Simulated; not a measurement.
**What a change does: single-point calculation on ZrS2**

System: ZrS2 (P-3m1, 3 atoms in the cell).
Method of run 1: DFT, PBE, plane waves, PAW, no spin polarisation.

The structure was built on a prototype by a generator; it need not be a known phase. Text and figures count atoms from 1; the logs count them from 0 in places.

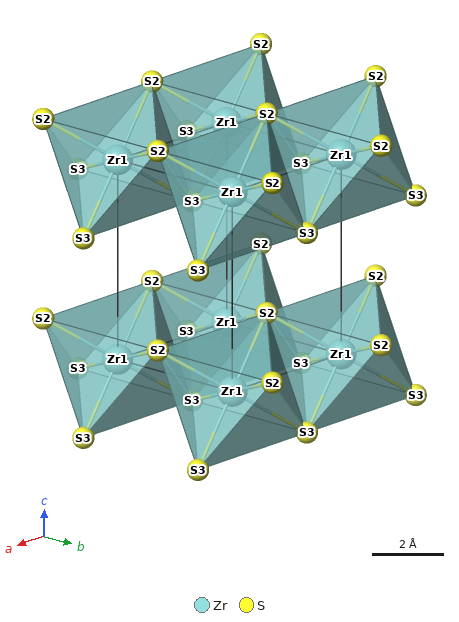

The structure (polyhedral view of the cell of the calculation, seen at an oblique angle; polyhedra are completed across the faces of the cell; atoms are numbered from 1 in the order of the input).

Input, run 1:
```yaml
crystal:
  lattice:
    - [3.68518208201, 0.0, 0.0]
    - [-1.842591041005, 3.191461300592, 0.0]
    - [0.0, 0.0, 6.7578046356]
  atoms:
    - { symbol: Zr, position: [0.0, 0.0, 0.0] }
    - { symbol: S, position: [0.3333333333333, 0.6666666666667, 0.2143236176] }
    - { symbol: S, position: [0.6666666666667, 0.3333333333333, 0.7856763824] }
basis:
  ecutwfc: 420
  ecutrho_ratio: 4
kpoints:
  mp_grid: { grid: [12, 12, 8] }
hamiltonian:
  xc: pbe
scf:
  occupations: { method: gaussian, width: 0.05 }
output:
  forces: true
  stress: true
```

Command:
```bash
dft run input.yaml --threads 2 --pin off --max-ram 2662MiB --backend cpu --events-out ev --progress --plain --runs-dir out
```

Hardware: 2 threads of Arm Neoverse V2, 24 GiB of memory available, shared host.

Output, shortened to warnings, some set-up lines, iterations and results (run 1):
```
Basis set: ecut = 420 eV, 1547 PW (Γ), exchange–correlation on 50×50×96 points (8 copies of the dense FFT grid, shifted against one another)
Symmetry: 12 space group operations
k-points: 131 of 1152
Initial density: superposition of atomic densities (neutral atoms: chi_scale 0, normalization atom), corrected by the library's trained network
[...]
SCF iter   1: F=—  HF=-5992.654064 eV  |F-HF|=—  |Δ(HF+E_count)|=         —  Δρ=1.24e-3  dr2=1.10e-3  ethr=1.77e-3  ⟨swp⟩=6.0  Hψ=11850  notcnv=0
SCF iter   2: F=—  HF=-5992.653473 eV  |F-HF|=—  |Δ(HF+E_count)|=   5.91e-4  Δρ=6.91e-4  dr2=2.66e-4  ethr=4.57e-6  ⟨swp⟩=2.3  Hψ=4521  notcnv=0
SCF iter   3: F=—  HF=-5992.653697 eV  |F-HF|=—  |Δ(HF+E_count)|=   2.24e-4  Δρ=1.85e-4  dr2=9.74e-5  ethr=1.11e-6  ⟨swp⟩=2.1  Hψ=2961  notcnv=0
SCF iter   4: F=—  HF=-5992.653677 eV  |F-HF|=—  |Δ(HF+E_count)|=   1.98e-5  Δρ=5.98e-5  dr2=9.86e-6  ethr=4.06e-7  ⟨swp⟩=2.3  Hψ=2681  notcnv=0
SCF iter   5: F=—  HF=-5992.653684 eV  |F-HF|=—  |Δ(HF+E_count)|=   7.27e-6  Δρ=2.63e-5  dr2=8.97e-7  ethr=4.11e-8  ⟨swp⟩=2.0  Hψ=2891  notcnv=0
SCF iter   6: F=-5992.653685 eV  HF=-5992.653685 eV  |F-HF|=1.43e-8  |Δ(HF+E_count)|=   1.28e-6  Δρ=7.98e-6  dr2=8.99e-8  ethr=4.17e-10  ⟨swp⟩=3.9  Hψ=8881  notcnv=0
SCF 1 converged in 6 iterations: F = -5992.653685 eV  dr2 = 8.99e-8
SCF converged after 6 iterations
Free energy (F): -5992.653685 eV
Harris-Foulkes:  -5992.653685 eV  (|F-HF|=1.43e-8)
Internal energy: -5992.653685 eV  (E = F + TS)
E sigma→0 (E₀):  -5992.653685 eV
Fermi energy:    5.579256 eV
--- Per-component energies (eV) ---
  E_band       = -210.447589
  E_kinetic    = 545.624872
  E_local      = -1709.874858  (includes V_loc(G=0)·N_el)
  E_nonlocal   = 134.502314
  E_hartree    = 637.409404
  E_xc         = -356.451354
  E_vxc        = -366.369150  (∫ρ·V_xc dr)
  E_paw        = -4153.775616  (= ΣΔE_a)
  E_vpaw       = -89.142325  (= ΣTr[D̂ρ^β])
  E_aug_tail   = 0.000027  (compensation charges beyond the density's cutoff)
  E_ewald      = -1090.088476
  E_smearing   = -0.000000  (= −TS)
  E_closure    = 0.000000  (closes the sum)
  Σ components = -5992.653685   (vs F -5992.653685, Δ=0.00e0)
--- Forces (eV/Å), atoms counted from 1 ---
  atom   1  Zr     0.00000000     0.00000000     0.00000000
  atom   2  S      0.00000000     0.00000000     0.00049707
  atom   3  S      0.00000000    -0.00000000    -0.00049707
  max |Σ_I F_I| component: 1.58e-30 eV/Å
--- Stress (GPa, compression-positive) ---
        0.001091       0.000000       0.000000
        0.000000       0.001091      -0.000000
        0.000000      -0.000000       0.007298
  P = ⅓ Tr σ = 0.0032 GPa (0.032 kbar)
```

The input of run 2 differs as follows (lines with − go, lines with + come):
```diff
-  mp_grid: { grid: [12, 12, 8] }
+  mp_grid: { grid: [10, 10, 6] }
+  mixing: { algorithm: broyden, beta: 0.95, ndim: 1, preconditioner: none }
+  max_iter: 100
```

How does run 2 compare with run 1?

The free energy of run 2 is 0.07 meV per atom higher, which comes mainly from the change of mesh; a solver setting shouldn't move a converged energy. The SCF takes 35 iterations against 6. The irreducible k-points go from 131 to 72. On the same kind of shared host run 2 took about 2 times as long.

Output, shortened to warnings, some set-up lines, iterations and results (run 2):
```
Basis set: ecut = 420 eV, 1547 PW (Γ), exchange–correlation on 50×50×96 points (8 copies of the dense FFT grid, shifted against one another)
Symmetry: 12 space group operations
k-points: 72 of 600
Initial density: superposition of atomic densities (neutral atoms: chi_scale 0, normalization atom), corrected by the library's trained network
[...]
SCF iter   1: F=—  HF=-5992.653829 eV  |F-HF|=—  |Δ(HF+E_count)|=         —  Δρ=1.24e-3  dr2=1.10e-3  ethr=1.77e-3  ⟨swp⟩=6.0  Hψ=6497  notcnv=0
SCF iter   2: F=—  HF=-5992.654471 eV  |F-HF|=—  |Δ(HF+E_count)|=   6.42e-4  Δρ=1.07e-3  dr2=4.77e-3  ethr=4.60e-6  ⟨swp⟩=2.0  Hψ=2622  notcnv=0  κ⁻¹=1.0e0(r=1)
SCF iter   3: F=—  HF=-5992.653568 eV  |F-HF|=—  |Δ(HF+E_count)|=   9.02e-4  Δρ=5.10e-4  dr2=4.83e-4  ethr=4.60e-6  ⟨swp⟩=2.0  Hψ=1615  notcnv=0  κ⁻¹=1.0e0(r=1)
SCF iter   4: F=—  HF=-5992.653540 eV  |F-HF|=—  |Δ(HF+E_count)|=   2.89e-5  Δρ=4.00e-4  dr2=2.18e-4  ethr=2.01e-6  ⟨swp⟩=2.0  Hψ=1728  notcnv=0  κ⁻¹=1.0e0(r=1)
SCF iter   5: F=—  HF=-5992.653520 eV  |F-HF|=—  |Δ(HF+E_count)|=   1.90e-5  Δρ=2.44e-4  dr2=2.28e-4  ethr=9.10e-7  ⟨swp⟩=2.0  Hψ=1728  notcnv=0  κ⁻¹=1.0e0(r=1)
[... 26 lines ...]
SCF iter  32: F=—  HF=-5992.653470 eV  |F-HF|=—  |Δ(HF+E_count)|=   1.70e-8  Δρ=1.15e-5  dr2=1.86e-7  ethr=6.58e-10  ⟨swp⟩=2.0  Hψ=1944  notcnv=0  κ⁻¹=1.0e0(r=1)
SCF iter  33: F=—  HF=-5992.653470 eV  |F-HF|=—  |Δ(HF+E_count)|=   2.79e-8  Δρ=5.42e-6  dr2=1.07e-7  ethr=6.58e-10  ⟨swp⟩=2.0  Hψ=1728  notcnv=0  κ⁻¹=1.0e0(r=1)
SCF iter  34: F=—  HF=-5992.653471 eV  |F-HF|=—  |Δ(HF+E_count)|=   1.47e-7  Δρ=1.72e-5  dr2=8.86e-7  ethr=4.17e-10  ⟨swp⟩=5.0  Hψ=4208  notcnv=0  κ⁻¹=1.0e0(r=1)
SCF iter  35: F=-5992.653470 eV  HF=-5992.653470 eV  |F-HF|=2.90e-8  |Δ(HF+E_count)|=   1.62e-7  Δρ=5.05e-6  dr2=3.44e-8  ethr=4.17e-10  ⟨swp⟩=3.0  Hψ=5047  notcnv=0
SCF 1 converged in 35 iterations: F = -5992.653470 eV  dr2 = 3.44e-8
SCF converged after 35 iterations
Stability not checked: this state was not tested for a lower state beside it, because the mixer in use, unlike msr1, does not test its closes by its own steps (another_mixer; see scf.mixing.algorithm and scf.lower_state_search)
Free energy (F): -5992.653470 eV
Harris-Foulkes:  -5992.653470 eV  (|F-HF|=2.90e-8)
Internal energy: -5992.653470 eV  (E = F + TS)
E sigma→0 (E₀):  -5992.653470 eV
Fermi energy:    5.579001 eV
--- Per-component energies (eV) ---
  E_band       = -210.447445
  E_kinetic    = 545.626242
  E_local      = -1709.866060  (includes V_loc(G=0)·N_el)
  E_nonlocal   = 134.500604
  E_hartree    = 637.401432
  E_xc         = -356.452361
  E_vxc        = -366.370368  (∫ρ·V_xc dr)
  E_paw        = -4153.774878  (= ΣΔE_a)
  E_vpaw       = -89.141305  (= ΣTr[D̂ρ^β])
  E_aug_tail   = 0.000027  (compensation charges beyond the density's cutoff)
  E_ewald      = -1090.088476
  E_smearing   = -0.000000  (= −TS)
  E_closure    = 0.000000  (closes the sum)
  Σ components = -5992.653470   (vs F -5992.653470, Δ=0.00e0)
--- Forces (eV/Å), atoms counted from 1 ---
  atom   1  Zr     0.00000000     0.00000000     0.00000000
  atom   2  S     -0.00000000     0.00000000     0.00021849
  atom   3  S      0.00000000    -0.00000000    -0.00021849
  max |Σ_I F_I| component: 1.58e-30 eV/Å
--- Stress (GPa, compression-positive) ---
        0.005704       0.000000       0.000000
        0.000000       0.005704      -0.000000
        0.000000      -0.000000       0.005426
  P = ⅓ Tr σ = 0.0056 GPa (0.056 kbar)
```

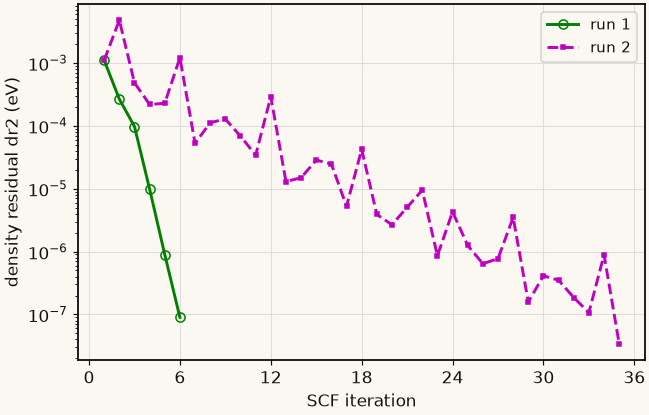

Convergence of the two runs: density residual dr2 against the SCF iteration. Run 1 takes 6 iterations in all, and run 2 takes 35.

The two runs side by side:

| quantity | run 1 | run 2 |
| --- | --- | --- |
| outcome | converged | converged |
| free energy per atom (eV) | −1997.5512 | −1997.5512 |
| pressure (GPa) | 0.00 | 0.01 |
| largest force (eV/Å) | 0.000 | 0.000 |
| SCF iterations | 6 | 35 |
| irreducible k-points | 131 | 72 |
| plane waves at Γ | 1547 | 1547 |
| wall time (shared host) | 3.2 s | 6.3 s |

For run 2: The input was spoiled on purpose: mixing far too strong (`scf.mixing`). It hardly changed the energy here: the run converged to that of the sound run within 1 meV per atom.
